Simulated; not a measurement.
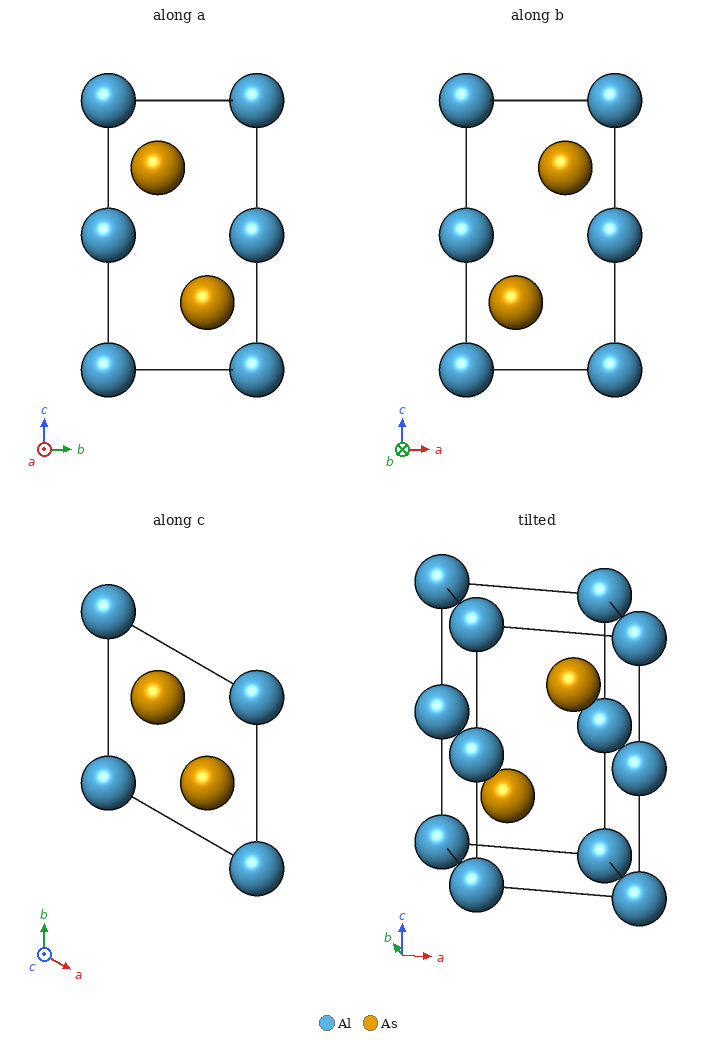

Spheres-only drawing of the structure, looking along the a axis, along the b axis, along the c axis and slightly off an axis. The parallelepiped is the conventional unit cell.

Lattice parameters: a = 3.758 Å, b = 3.758 Å, c = 5.907 Å, α = 90.00°, β = 90.00°, γ = 120.00°. Put a along x and b in the xy plane.

Express the structure as a POSCAR file.

Answer.
```
Al As
1.0
     3.758    0.000    0.000
    -1.879    3.254    0.000
     0.000    0.000    5.907
Al As
2 2
Direct
  0.0000 0.0000 0.0000
  0.0000 0.0000 0.5000
  0.3333 0.6667 0.2500
  0.6667 0.3333 0.7500
```

It derives from a structure type filled with these elements by a generator (whether the compound takes this form wasn't checked). Earlier steps of the study may have refined or changed the cell and positions. The program was used for an electronic-structure calculation on it.

Timing: the HSE06 single point behind this (4 atoms in its input) took 26 s of wall time on 2 threads (processor not recorded). Launch command: `dft run input.yaml --threads 2 --pin off --max-ram 2211MiB --backend cpu --events-out ev --progress --plain --runs-dir out`. The program was a development build.
